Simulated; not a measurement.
ZnO (slab)

```
Zn O
1.0
     3.27735    0.00000    0.00000
    -1.63867    2.83827    0.00000
     0.00000    0.00000   23.80000
Zn O
1 1
Direct
  0.33333 0.66667 0.37815
  0.66667 0.33333 0.37815
```

Computed with DFT PBE, scalar-relativistic, plane waves, PAW.

In a PAW calculation such maps are meaningful between the atoms, not at the nuclei.

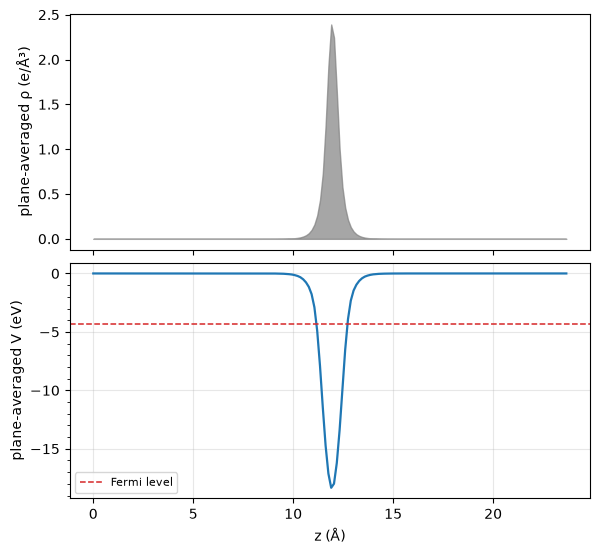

Figure 1. Plane average of the electrostatic potential energy of an electron and of the valence charge density (pseudo) across the slab.

> How far above the Fermi level of the calculation is the vacuum level?

4.4 eV. The slab has a gap, so the Fermi level lies inside it and this isn't a work function in the metallic sense.

> How thick is the slab, and how wide the vacuum?

The outermost nuclei are 0.0 Å apart, in 1 atomic plane; the empty part of the cell is 23.8 Å wide.

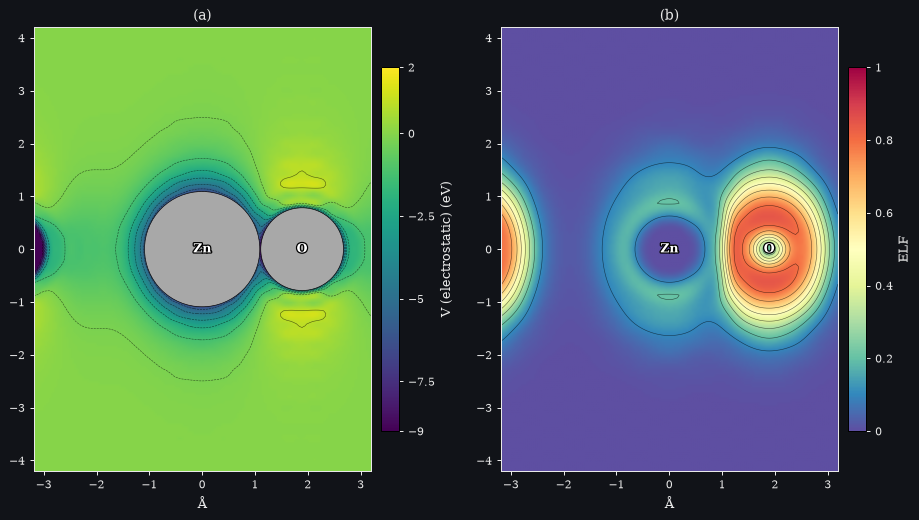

Figure 2. (a) electrostatic potential energy of an electron; (b) ELF on the (110) plane of the calculation cell, a cut from vacuum to vacuum. Grey discs cover the atomic cores in the potential map.

> Interpret the plot.

The plane passes through Zn and O nuclei. Zn–O (1.89 Å): the ELF peaks at about 0.85 in the valence shell of O, 0.6 Å from its nucleus, and is about 0.30 at the midpoint (no localised pair shows between them). The ELF also peaks beside O, away from the bonds: lone-pair regions.

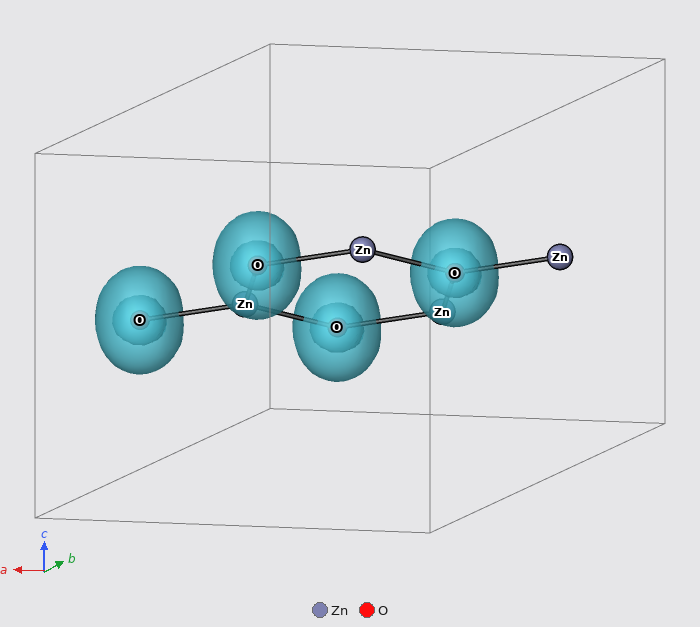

Figure 3. Isosurface of the electron localisation function at 0.75 (cyan), seen at an oblique angle. Only the valence region is drawn (cores and ρ < 0.01 e/Å³ removed). Sticks mark near contacts.

> Describe the localisation domains.

At this value the surface marks out one region wrapped around O (its valence shell), counted in one cell of 2 atoms. Counts are for one cell; the picture repeats the cell along the surface.

Time and hardware: the PBE cell relaxation behind this (2 atoms in its input) needed 13 s on 4 threads of Intel Xeon 6975P-C (Granite Rapids), with a peak memory of 0.52 GiB. Launch command: `dft run input.yaml --threads 4 --pin off --max-ram 9216MiB --backend cpu --events-out ev --progress --plain --runs-dir out`. The host was shared, so the time is rough. The program was a development build.
